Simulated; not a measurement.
# Ru: geometry relaxation

- system: Ru (1 atom in the cell)
- method: DFT, PBE, PAW with the program's default frozen-core files, scalar-relativistic, no spin polarisation

The structure was built on a prototype by a generator; it need not be a known phase. It belongs to a series of runs on one base structure; here: cell relaxed at zero pressure.

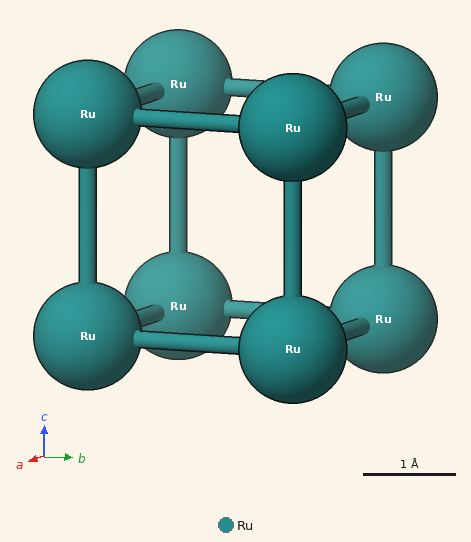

Fig. 1: The structure as given in the input (ball-and-stick view of the cell of the calculation, seen slightly off an axis). Near neighbours in the crystal (not all of them lie inside the picture): Ru has 6 Ru at 2.46 Å.

## Input
```yaml
crystal:
  lattice:
    - [2.4590359101, 0.0, 0.0]
    - [0.0, 2.4590359101, 0.0]
    - [0.0, 0.0, 2.4590359101]
  atoms:
    - { symbol: Ru, position: [0.0, 0.0, 0.0] }
kpoints:
  mp_grid: { grid: [15, 15, 15] }
scf:
  occupations: { method: fermi_dirac, width: 0.1 }
hamiltonian:
  xc: pbe
  pseudopotentials: { kind: paw }
output:
  forces: true
  stress: true
  write_density: true
  write_potential: true
  elf: true
  volumetric_format: npy
relax:
  f_tol: 0.005
  max_steps: 40
  cell: {}
```

Run on 1 thread of Intel Xeon (Granite Rapids), 64 GiB of memory available, shared host.

Launched with:
```bash
dft run input.yaml --threads 1 --pin off --max-ram 2048MiB --backend cpu --events-out ev --progress --plain --runs-dir out
```

## Output
```
Engine: dft, x86_64-unknown-linux-gnu
Pseudopotentials: kind: paw
Pseudopotential: Ru, paw, valence charge 16, recommended cutoff 420 eV (normal), Ru.paw
Functional definition: PBE
  parameter kappa = 0.804
  parameter beta = 0.06672455060314922
  exchange = pbe_x(kappa = kappa, mu = beta*pi^2/3)
  correlation = pbe_c(beta = beta)
Crystal: 1 atoms, lattice volume = 14.869 Å³
Basis set: ecut = 420 eV, 257 PW (Γ), exchange–correlation on 36×36×36 points (8 copies of the dense FFT grid, shifted against one another)
Bands: 12, of which v1, the nominal top of the filled ones, is band 8 counted from 1 (7 counted from 0)
Symmetry: 48 space group operations
Space group: Pm-3m (ITA 221), of the structure as read, at distance tolerance 2.5e-5 Å
k-points: 120 of 3375
Non-local potential: Ru, projectors of the file, l = 0: 3, l = 1: 2, l = 2: 2, l = 3: 1
PAW form: soft (Blöchl's): semilocal exchange-correlation on the pseudo side does not see the compensation charge
PAW one-centre angular grid: Ru, 590 points (default); XC on 64 Gauss nodes
Initial density: superposition of atomic densities (neutral atoms: chi_scale 0, normalization atom), corrected by the library's trained network
Initial wavefunctions: pseudopotential atomic-orbital guess
Functional: x = pbe(κ = 0.804, μ = 0.2195149727645171), c = pbe(β = 0.06672455060314922)
SCF iter   1: F=—  HF=-5877.534551 eV  |F-HF|=—  |Δ(HF+E_count)|=         —  Δρ=8.56e-3  dr2=2.49e-3  ethr=1.77e-3  ⟨swp⟩=5.1  Hψ=8093  notcnv=0
preconditioner: auto → none  [metal: Δε(μ)=0.039 eV  Ē_g=10.781 eV  σ=0.100 eV  W_gap=0.10  n_scr=6 (ndim 8)  ℏωp=27.2 eV  f_vac=0.000  D(μ)=1.36/eV (n_scr^D=18)  sad-step TF]
SCF iter   2: F=—  HF=-5877.534025 eV  |F-HF|=—  |Δ(HF+E_count)|=   5.26e-4  Δρ=4.66e-3  dr2=7.11e-4  ethr=1.56e-5  ⟨swp⟩=2.4  Hψ=3038  notcnv=0
SCF iter   3: F=—  HF=-5877.534340 eV  |F-HF|=—  |Δ(HF+E_count)|=   3.14e-4  Δρ=6.88e-4  dr2=5.97e-5  ethr=4.44e-6  ⟨swp⟩=2.0  Hψ=1647  notcnv=0
SCF iter   4: F=—  HF=-5877.534345 eV  |F-HF|=—  |Δ(HF+E_count)|=   5.65e-6  Δρ=2.21e-4  dr2=3.51e-6  ethr=3.73e-7  ⟨swp⟩=2.0  Hψ=2392  notcnv=0
SCF iter   5: F=—  HF=-5877.534345 eV  |F-HF|=—  |Δ(HF+E_count)|=   2.15e-7  Δρ=4.24e-5  dr2=1.56e-7  ethr=2.20e-8  ⟨swp⟩=2.4  Hψ=2338  notcnv=0
SCF iter   6: F=-5877.534345 eV  HF=-5877.534345 eV  |F-HF|=7.13e-10  |Δ(HF+E_count)|=   2.91e-8  Δρ=4.44e-6  dr2=1.47e-9  ethr=6.25e-10  ⟨swp⟩=7.0  Hψ=7438  notcnv=0
SCF 1 converged in 6 iterations: F = -5877.534345 eV  dr2 = 1.47e-9
  greatest PAW one-centre occupation: 0.999 electrons in one spin orbital (limit 2), on the Ru atom at site 0 (counted from 0), in its partial waves of l = 0
relax step   1: F+E_penalty+E_count = -5877.53434499 eV  Δ(F+E_penalty+E_count) = +0.000e0 eV  max|allowed force component| = 0.000e0 eV/Å  Δτ_max = 0.0000 Å  P = +16.330 GPa  Ω = 14.869 Å³  (6 SCF iters, dr2 threshold 1.00e-7 eV, accepted)
Crystal: 1 atoms, lattice volume = 16.295 Å³
Basis set: ecut = 420 eV, 305 PW (Γ), exchange–correlation on 36×36×36 points (8 copies of the dense FFT grid, shifted against one another)
Initial density: handed on by an earlier stage of this run
Initial wavefunctions: those handed on with the density
iter 1 solved again at ethr=9.69e-6 eV; its pass at ethr=3.10e-3 eV (dr2=1.55e-3 eV) is discarded
SCF iter   1: F=—  HF=-5877.572775 eV  |F-HF|=—  |Δ(HF+E_count)|=         —  Δρ=3.80e-3  dr2=1.55e-3  ethr=9.69e-6  ⟨swp⟩=2.1  Hψ=10163  notcnv=0
preconditioner: auto → none  [metal: Δε(μ)=0.033 eV  Ē_g=9.952 eV  σ=0.100 eV  W_gap=0.08  n_scr=6 (ndim 8)  ℏωp=26.0 eV  f_vac=0.000  D(μ)=1.56/eV (n_scr^D=18)]
SCF iter   2: F=—  HF=-5877.572764 eV  |F-HF|=—  |Δ(HF+E_count)|=   1.10e-5  Δρ=2.01e-3  dr2=2.33e-4  ethr=9.69e-6  ⟨swp⟩=2.0  Hψ=1884  notcnv=0
SCF iter   3: F=—  HF=-5877.572815 eV  |F-HF|=—  |Δ(HF+E_count)|=   5.10e-5  Δρ=7.91e-4  dr2=4.19e-5  ethr=1.46e-6  ⟨swp⟩=2.6  Hψ=2443  notcnv=0
SCF iter   4: F=—  HF=-5877.572887 eV  |F-HF|=—  |Δ(HF+E_count)|=   7.19e-5  Δρ=4.72e-5  dr2=1.70e-7  ethr=2.62e-7  ⟨swp⟩=2.5  Hψ=1904  notcnv=0
SCF iter   5: F=-5877.572887 eV  HF=-5877.572887 eV  |F-HF|=1.12e-9  |Δ(HF+E_count)|=   1.52e-7  Δρ=7.16e-6  dr2=2.13e-9  ethr=6.25e-10  ⟨swp⟩=7.0  Hψ=7532  notcnv=0
SCF 2 converged in 5 iterations: F = -5877.572887 eV  dr2 = 2.13e-9
relax step   2: F+E_penalty+E_count = -5877.57288707 eV  Δ(F+E_penalty+E_count) = -3.854e-2 eV  max|allowed force component| = 0.000e0 eV/Å  Δτ_max = 0.0000 Å  P = -5.642 GPa  Ω = 16.295 Å³  energy of the carried Pulay correction = -6.902e-4 eV  (5 SCF iters, dr2 threshold 1.00e-7 eV, accepted)
Crystal: 1 atoms, lattice volume = 15.904 Å³
iter 1 solved again at ethr=1.24e-6 eV; its pass at ethr=3.10e-3 eV (dr2=1.98e-4 eV) is discarded
SCF iter   1: F=—  HF=-5877.580912 eV  |F-HF|=—  |Δ(HF+E_count)|=         —  Δρ=1.12e-3  dr2=1.50e-4  ethr=1.24e-6  ⟨swp⟩=2.0  Hψ=10001  notcnv=0
preconditioner: auto → none  [metal: Δε(μ)=0.017 eV  Ē_g=10.156 eV  σ=0.100 eV  W_gap=0.04  n_scr=6 (ndim 8)  ℏωp=26.3 eV  f_vac=0.000  D(μ)=1.50/eV (n_scr^D=18)]
SCF iter   2: F=—  HF=-5877.580894 eV  |F-HF|=—  |Δ(HF+E_count)|=   1.78e-5  Δρ=5.67e-4  dr2=1.87e-5  ethr=9.40e-7  ⟨swp⟩=2.1  Hψ=1928  notcnv=0
SCF iter   3: F=—  HF=-5877.580935 eV  |F-HF|=—  |Δ(HF+E_count)|=   4.11e-5  Δρ=2.37e-4  dr2=3.27e-6  ethr=1.17e-7  ⟨swp⟩=2.7  Hψ=2435  notcnv=0
SCF iter   4: F=—  HF=-5877.580936 eV  |F-HF|=—  |Δ(HF+E_count)|=   1.39e-6  Δρ=8.37e-5  dr2=3.81e-7  ethr=2.04e-8  ⟨swp⟩=1.0  Hψ=1440  notcnv=0
SCF iter   5: F=-5877.580937 eV  HF=-5877.580937 eV  |F-HF|=5.35e-9  |Δ(HF+E_count)|=   1.96e-7  Δρ=1.39e-5  dr2=1.07e-8  ethr=6.25e-10  ⟨swp⟩=7.0  Hψ=7432  notcnv=0
SCF 3 converged in 5 iterations: F = -5877.580937 eV  dr2 = 1.07e-8
relax step   3: F+E_penalty+E_count = -5877.58093669 eV  Δ(F+E_penalty+E_count) = -8.050e-3 eV  max|allowed force component| = 0.000e0 eV/Å  Δτ_max = 0.0000 Å  P = -0.681 GPa  Ω = 15.904 Å³  energy of the carried Pulay correction = -5.070e-4 eV  (5 SCF iters, dr2 threshold 1.00e-7 eV, accepted)
Crystal: 1 atoms, lattice volume = 15.853 Å³
iter 1 solved again at ethr=1.39e-8 eV; its pass at ethr=3.10e-3 eV (dr2=2.23e-6 eV) is discarded
SCF iter   1: F=—  HF=-5877.581026 eV  |F-HF|=—  |Δ(HF+E_count)|=         —  Δρ=1.51e-4  dr2=2.46e-6  ethr=1.39e-8  ⟨swp⟩=2.0  Hψ=9510  notcnv=0
preconditioner: auto → none  [metal: Δε(μ)=0.020 eV  Ē_g=10.186 eV  σ=0.100 eV  W_gap=0.05  n_scr=6 (ndim 8)  ℏωp=26.4 eV  f_vac=0.000  D(μ)=1.49/eV (n_scr^D=18)]
SCF iter   2: F=—  HF=-5877.581066 eV  |F-HF|=—  |Δ(HF+E_count)|=   4.06e-5  Δρ=7.95e-5  dr2=3.52e-7  ethr=1.39e-8  ⟨swp⟩=2.0  Hψ=1932  notcnv=0
SCF iter   3: F=-5877.581066 eV  HF=-5877.581066 eV  |F-HF|=2.19e-8  |Δ(HF+E_count)|=   5.76e-8  Δρ=3.11e-5  dr2=6.20e-8  ethr=6.25e-10  ⟨swp⟩=7.1  Hψ=7575  notcnv=0
SCF 4 converged in 3 iterations: F = -5877.581066 eV  dr2 = 6.20e-8
relax step   4: F+E_penalty+E_count = -5877.58106648 eV  Δ(F+E_penalty+E_count) = -1.298e-4 eV  max|allowed force component| = 0.000e0 eV/Å  Δτ_max = 0.0000 Å  P = +0.008 GPa  Ω = 15.853 Å³  energy of the carried Pulay correction = -4.832e-4 eV  (3 SCF iters, dr2 threshold 1.00e-7 eV, accepted)
Initial wavefunctions: pseudopotential atomic-orbital guess (no wavefunctions were taken with the density)
iter 1 solved again at ethr=6.39e-9 eV; its pass at ethr=3.10e-3 eV (dr2=1.02e-6 eV) is discarded
SCF iter   1: F=—  HF=-5877.581364 eV  |F-HF|=—  |Δ(HF+E_count)|=         —  Δρ=2.62e-4  dr2=8.03e-7  ethr=6.39e-9  ⟨swp⟩=3.2  Hψ=12404  notcnv=0
preconditioner: auto → none  [metal: Δε(μ)=0.021 eV  Ē_g=10.186 eV  σ=0.100 eV  W_gap=0.05  n_scr=6 (ndim 8)  ℏωp=26.4 eV  f_vac=0.000  D(μ)=1.49/eV (n_scr^D=18)]
SCF iter   2: F=—  HF=-5877.581420 eV  |F-HF|=—  |Δ(HF+E_count)|=   5.62e-5  Δρ=1.30e-4  dr2=1.72e-7  ethr=5.02e-9  ⟨swp⟩=2.1  Hψ=2417  notcnv=0
SCF iter   3: F=—  HF=-5877.581424 eV  |F-HF|=—  |Δ(HF+E_count)|=   4.72e-6  Δρ=2.93e-5  dr2=4.04e-8  ethr=1.08e-9  ⟨swp⟩=2.3  Hψ=1885  notcnv=0
SCF iter   4: F=—  HF=-5877.581425 eV  |F-HF|=—  |Δ(HF+E_count)|=   1.91e-7  Δρ=3.30e-6  dr2=3.87e-10  ethr=2.52e-10  ⟨swp⟩=3.0  Hψ=2449  notcnv=0
SCF iter   5: F=-5877.581425 eV  HF=-5877.581425 eV  |F-HF|=1.82e-12  |Δ(HF+E_count)|=   1.41e-9  Δρ=2.10e-7  dr2=1.93e-12  ethr=1.00e-12  ⟨swp⟩=3.8  Hψ=6816  notcnv=0
SCF 5 converged in 5 iterations: F = -5877.581425 eV  dr2 = 1.93e-12
relax step   5: F+E_penalty+E_count = -5877.58142462 eV  Δ(F+E_penalty+E_count) = -3.581e-4 eV  max|allowed force component| = 0.000e0 eV/Å  Δτ_max = 0.0000 Å  P = -0.023 GPa  Ω = 15.853 Å³  stress off target by 2.30e-2 GPa  SCF on the basis re-selected at this cell (its energy is not comparable with the rows above)  (5 SCF iters)
```

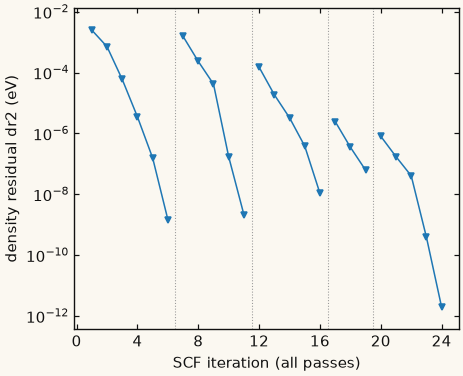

Fig. 2: Convergence of the self-consistent field: density residual dr2 against the SCF iteration. The dotted lines part the SCF passes of the relaxation: geometry steps, rejected trials and re-solves on a re-selected basis. The 5 passes take 3 to 6 iterations each, 24 in all.

```
basis re-selected at this cell: Δ(F+E_penalty+E_count) = -3.581e-4 eV, ΔP = -0.031 GPa vs the last step (what re-selecting the basis moved, of the pressure what is left beyond the Pulay correction that the steps carried, after the strain that the cell walked since its last selection, with what the two solves' SCF thresholds leave and, on support functions, any second-order correction that the steps lacked; it is no measure of the basis error at this ecutwfc). This SCF's stress stands 2.30e-2 GPa from its target on what of the cell is left free (relax.cell.stress_tol is 5.00e-2 GPa) and its largest allowed force component is 0.00e0 eV/Å (relax.f_tol is 5.00e-3 eV/Å): within both
SCF converged after 5 iterations
Free energy (F): -5877.581425 eV
Harris-Foulkes:  -5877.581425 eV  (|F-HF|=1.82e-12)
Internal energy: -5877.532572 eV  (E = F + TS)
E sigma→0 (E₀):  -5877.556998 eV
Entropy (-TS):   -0.048852 eV (-48.852 meV/atom)
Fermi energy:    19.636520 eV
--- Per-component energies (eV) ---
  E_band       = -111.386559
  E_kinetic    = 515.264964
  E_local      = -1499.463478  (includes V_loc(G=0)·N_el)
  E_nonlocal   = 345.547529
  E_hartree    = 494.293849
  E_xc         = -189.617442
  E_vxc        = -237.937774  (∫ρ·V_xc dr)
  E_paw        = -3461.817515  (= ΣΔE_a)
  E_vpaw       = -223.385349  (= ΣTr[D̂ρ^β])
  E_aug_tail   = -0.000171  (compensation charges beyond the density's cutoff)
  E_ewald      = -2081.740308
  E_smearing   = -0.048852  (= −TS)
  E_closure    = -0.000000  (closes the sum)
  Σ components = -5877.581425   (vs F -5877.581425, Δ=0.00e0)
--- Forces (eV/Å), atoms counted from 1 ---
  atom   1  Ru     0.00000000    -0.00000000     0.00000000
  max |Σ_I F_I| component: 8.22e-33 eV/Å
--- Stress (GPa, compression-positive) ---
       -0.022975      -0.000000       0.000000
       -0.000000      -0.022975      -0.000000
        0.000000      -0.000000      -0.022975
  P = ⅓ Tr σ = -0.0230 GPa (-0.230 kbar)
--- Band table (eV; the first three rows and the last of 120) ---
  k-point 0: bands = ["-53.3125", "-22.7400", "-22.7400", "-22.7400", "12.5241", "14.3260", "14.3260", "21.2448", "21.2448", "21.2448", "36.1646", "36.1646"]
  k-point 1: bands = ["-53.3069", "-22.7875", "-22.7360", "-22.7360", "12.6593", "14.3557", "14.4634", "21.1040", "21.1040", "21.2555", "35.3517", "36.4130"]
  k-point 2: bands = ["-53.2911", "-22.9203", "-22.7247", "-22.7247", "13.0218", "14.4410", "14.8927", "20.7254", "20.7254", "21.2860", "33.6295", "37.1068"]
  k-point 119: bands = ["-52.9354", "-23.5136", "-23.5124", "-23.5124", "14.9564", "15.0127", "15.0127", "23.1114", "23.1114", "28.9288", "31.6786", "32.4017"]
--- Relaxed structure (4 steps of the walk, 4 accepted, 1 SCFs on fresh bases) ---
  F+E_penalty+E_count = -5877.58142462 eV   max|allowed force component| = 0.000e0 eV/Å   (the final SCF, on the basis selected at the relaxed cell)
  cell:  # Å, volume = 15.8533 Å³
    - [2.512118317515215, -3.96420580219706e-33, 2.648153673532449e-34]
    - [-1.9098805281840088e-33, 2.512118317515215, 0.0]
    - [-2.4876595115001794e-34, 0.0, 2.512118317515215]
  atoms:
    - { symbol: Ru, position: [0.0, 0.0, 0.0] }
```

## File rho_z.tsv
```
# z_ang	rho[e/angstrom^3]
# format = dft-planar-average/11
# lattice	2.512118318	-0.000000000	0.000000000
# lattice	-0.000000000	2.512118318	0.000000000
# lattice	-0.000000000	0.000000000	2.512118318
# sites	1
# site	44	0.000000000	0.000000000	0.000000000
0.000000	2.221314e0
0.139562	2.119938e0
0.279124	1.830913e0
0.418686	1.411597e0
0.558249	9.694179e-1
0.697811	6.128560e-1
0.837373	3.924775e-1
0.976935	2.849987e-1
1.116497	2.381691e-1
1.256059	2.244893e-1
1.395621	2.381691e-1
1.535183	2.849987e-1
1.674746	3.924775e-1
1.814308	6.128560e-1
1.953870	9.694179e-1
2.093432	1.411597e0
2.232994	1.830913e0
2.372556	2.119938e0
```

## File v_z.tsv
```
# z_ang	v_es[eV]	v_tot[eV]
# format = dft-planar-average/11
# xc	pbe
# density_cutoff_ev	1680
# datasets	Ru=:simpson_from_first_knot:soft
# lattice	2.512118318	-0.000000000	0.000000000
# lattice	-0.000000000	2.512118318	0.000000000
# lattice	-0.000000000	0.000000000	2.512118318
# sites	1
# site	44	0.000000000	0.000000000	0.000000000
0.000000	-9.016556e0	-2.535882e1
0.139562	-7.806641e0	-2.395927e1
0.279124	-4.391128e0	-1.996819e1
0.418686	6.492714e-1	-1.397655e1
0.558249	6.470757e0	-6.924553e0
0.697811	1.203037e1	-3.394440e-2
0.837373	1.632867e1	5.445606e0
0.976935	1.890923e1	8.829591e0
1.116497	2.017271e1	1.039335e1
1.256059	2.057610e1	1.080907e1
1.395621	2.017271e1	1.039335e1
1.535183	1.890923e1	8.829591e0
1.674746	1.632867e1	5.445606e0
1.814308	1.203037e1	-3.394440e-2
1.953870	6.470757e0	-6.924553e0
2.093432	6.492714e-1	-1.397655e1
2.232994	-4.391128e0	-1.996819e1
2.372556	-7.806641e0	-2.395927e1
```

## Trajectory as extended XYZ (Å, eV, eV/Å), 5 frames, from step=1 to step=5
```
1
Lattice="2.4590 0.0000 0.0000 0.0000 2.4590 0.0000 0.0000 0.0000 2.4590" Properties=species:S:1:pos:R:3:forces:R:3 step=1 energy=-5877.53435 pressure_GPa=16.33
Ru    0.0000    0.0000    0.0000    0.0000   0.0000   0.0000
1
Lattice="2.5352 0.0000 0.0000 0.0000 2.5352 0.0000 0.0000 0.0000 2.5352" Properties=species:S:1:pos:R:3:forces:R:3 step=2 energy=-5877.57289 pressure_GPa=-5.64
Ru    0.0000    0.0000    0.0000    0.0000   0.0000   0.0000
1
Lattice="2.5148 0.0000 0.0000 0.0000 2.5148 0.0000 0.0000 0.0000 2.5148" Properties=species:S:1:pos:R:3:forces:R:3 step=3 energy=-5877.58094 pressure_GPa=-0.68
Ru    0.0000    0.0000    0.0000    0.0000   0.0000   0.0000
1
Lattice="2.5121 0.0000 0.0000 0.0000 2.5121 0.0000 0.0000 0.0000 2.5121" Properties=species:S:1:pos:R:3:forces:R:3 step=4 energy=-5877.58107 pressure_GPa=0.01
Ru    0.0000    0.0000    0.0000    0.0000   0.0000   0.0000
1
Lattice="2.5121 0.0000 0.0000 0.0000 2.5121 0.0000 0.0000 0.0000 2.5121" Properties=species:S:1:pos:R:3:forces:R:3 step=5 energy=-5877.58143 pressure_GPa=-0.02
Ru    0.0000    0.0000    0.0000    0.0000   0.0000   0.0000
```

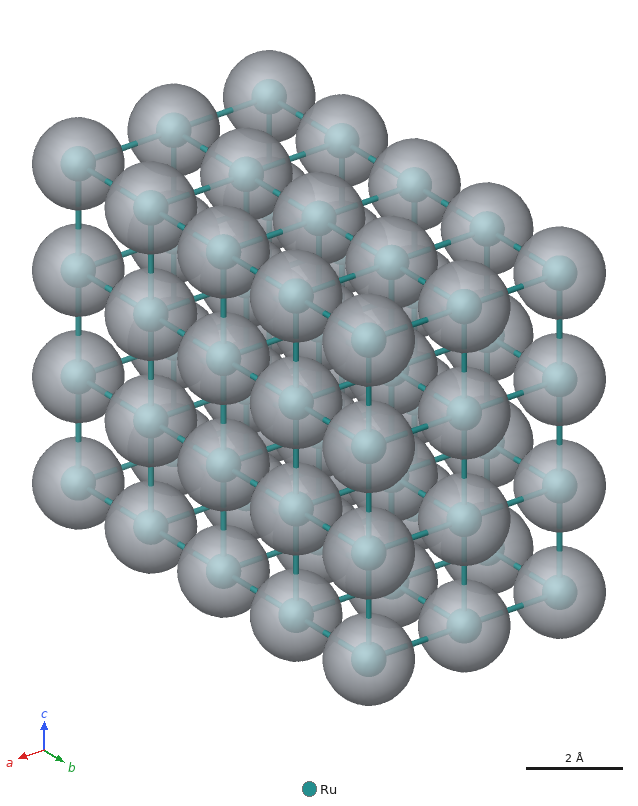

Fig. 3: Isosurface of the valence charge density (pseudo) at 0.8 e/Å³ (grey), seen at an oblique angle. Sticks mark near contacts. The outline is the cell set on symmetry axes. At this value the density breaks into separate islands; it holds about 75 % of the electrons treated as valence (semicore included). It is pinched off along the Ru–Ru (2.51 Å) contacts. On the grid the lowest density along these lines, outside the cores, is 0.52 e/Å³ (Ru–Ru, 2.51 Å). The plotted fields are those of the smooth pseudo-waves, so they aren't physical inside the PAW spheres.

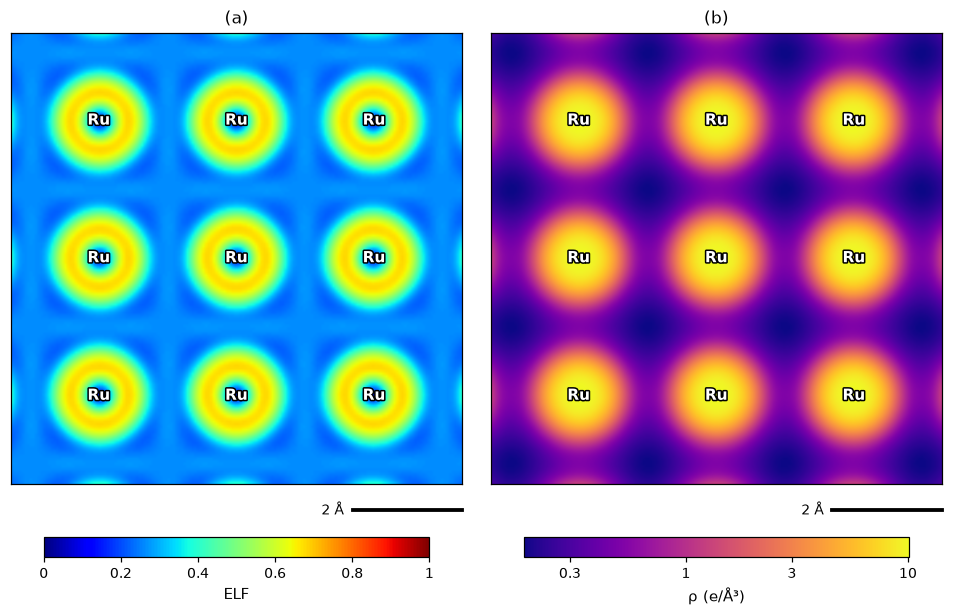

Fig. 4: (a) ELF; (b) valence charge density (pseudo) on the (100) plane of the conventional cell. The section cuts through Ru sites. Ru–Ru (2.51 Å): ρ is about 0.52 e/Å³ halfway; the ELF is about 0.25 at the midpoint (no localised pair between them). Away from the nuclei the density in this plane falls to 0.19 e/Å³ at its lowest. The strong features right at Ru lie inside the PAW spheres (semicore, d or f shells) and say nothing about bonding.

## Summary

| quantity | value |
| --- | --- |
| outcome | converged |
| space group (tolerance 0.01 Å) | Pm-3m (221) |
| electrons treated | 16 |
| free energy | −5877.5814 eV |
| Fermi energy | 19.637 eV |
| pressure | −0.02 GPa |
| final volume | 15.85 Å³ |
| largest force (length of the vector) at the end | under 0.001 eV/Å |
| final cell | a = 2.512 Å, b = 2.512 Å, c = 2.512 Å, α = 90.00°, β = 90.00°, γ = 90.00° |
| wall time | 3.2 s |
| peak memory | 0.35 GiB |
